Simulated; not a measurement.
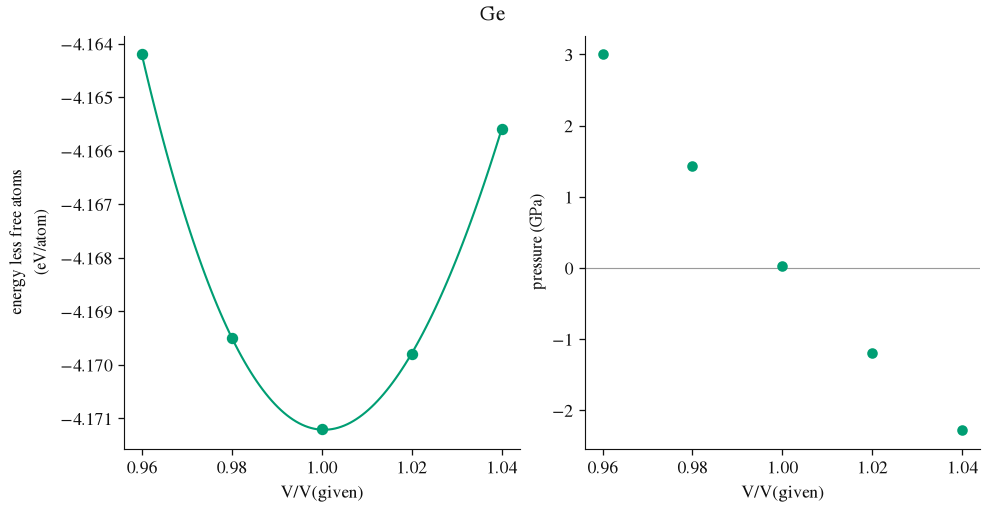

Plotted: energy less free atoms and pressure against V/V(given) for Ge, space group Im-3m (No. 229).

Cell as given: a = 2.919 Å, b = 2.919 Å, c = 2.919 Å, α = 109.47°, β = 109.47°, γ = 109.47°; 1 atom.

Computed with an electronic-structure code: periodic Kohn-Sham DFT of a crystal at fixed atoms, scaled to the stated factor times the given cell; pressure positive in compression, energy less spherical unpolarised free atoms. Level: PBE.

| setting | value |
| --- | --- |
| method | all-electron LAPW |
| relativity | scalar |
| k mesh | 20×20×20 |
| occupations | Fermi–Dirac |
| smearing width | 0.03 eV |
| basis error target | 0.25 (meV/atom) |
| nucleus | Gaussian |

V(given) is 19.14 Å³/atom.

Give the values behind the plot as a table.

| V/V(given) | energy less free atoms (eV/atom) | pressure (GPa) |
| --- | --- | --- |
| 0.96 | −4.1642 | 3.001 |
| 0.98 | −4.1695 | 1.430 |
| 1.00 | −4.1712 | 0.032 |
| 1.02 | −4.1698 | −1.198 |
| 1.04 | −4.1656 | −2.276 |

Time and hardware: 5 timed runs behind this took 16 to 18 s of wall time each (median 16 s), on one thread (processor not recorded). The program was a development build.
